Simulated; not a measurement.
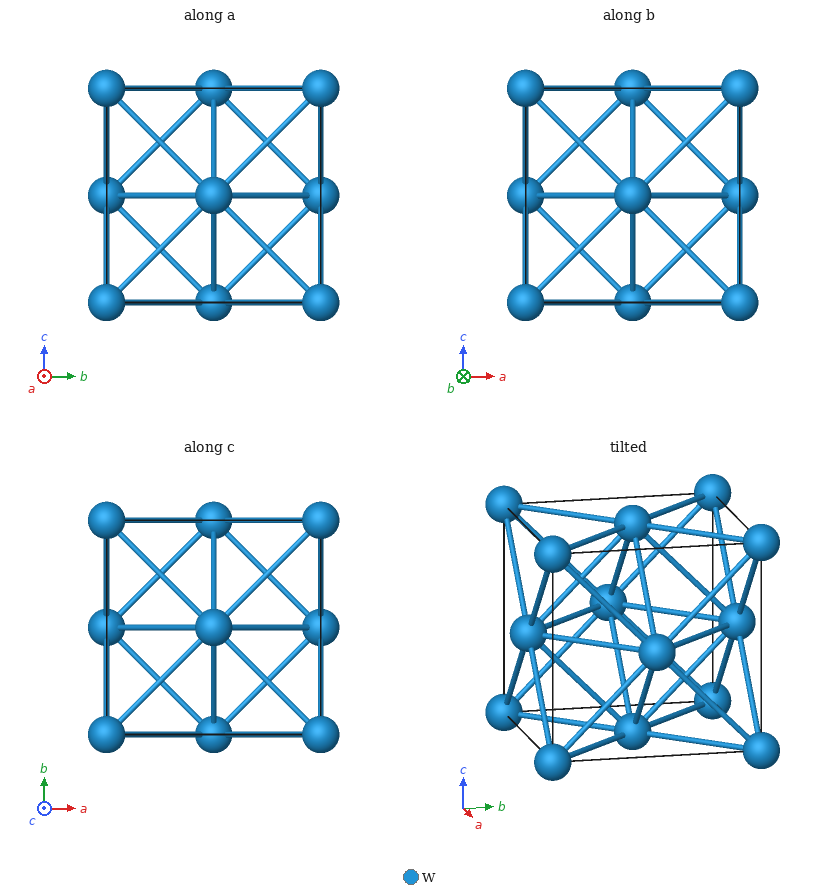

Drawn in the ball-and-stick manner and seen along the a axis, along the b axis, along the c axis and slightly off an axis. One conventional unit cell is framed, with atoms on its boundary repeated.

Lattice parameters: a = 4.0899 Å, b = 4.0899 Å, c = 4.0899 Å, α = 90.000°, β = 90.000°, γ = 90.000°.

Question: Set out the cell and atoms as a CIF with its space group and independent sites.

Answer:
```cif
data_structure
_symmetry_space_group_name_H-M 'F m -3 m'
_symmetry_Int_Tables_number 225
_cell_length_a 4.0899
_cell_length_b 4.0899
_cell_length_c 4.0899
_cell_angle_alpha 90.000
_cell_angle_beta 90.000
_cell_angle_gamma 90.000
_cell_volume 68.41
loop_
_atom_site_label
_atom_site_type_symbol
_atom_site_symmetry_multiplicity
_atom_site_Wyckoff_symbol
_atom_site_fract_x
_atom_site_fract_y
_atom_site_fract_z
_atom_site_occupancy
W1 W 4 a 0.0000 0.0000 0.0000 1
```

It goes back to a structure type filled with this element by a generator (whether the element takes this form wasn't checked). The cell was then set to another volume. An electronic-structure calculation with the program was run on it.

At this level of theory the cell isn't at rest (stretched, at -10 GPa), so its distances can differ from those at equilibrium, the more so the softer the solid.

The PBE single point behind this took 1.6 s of wall time on 2 threads (processor not recorded). The program was a development build.
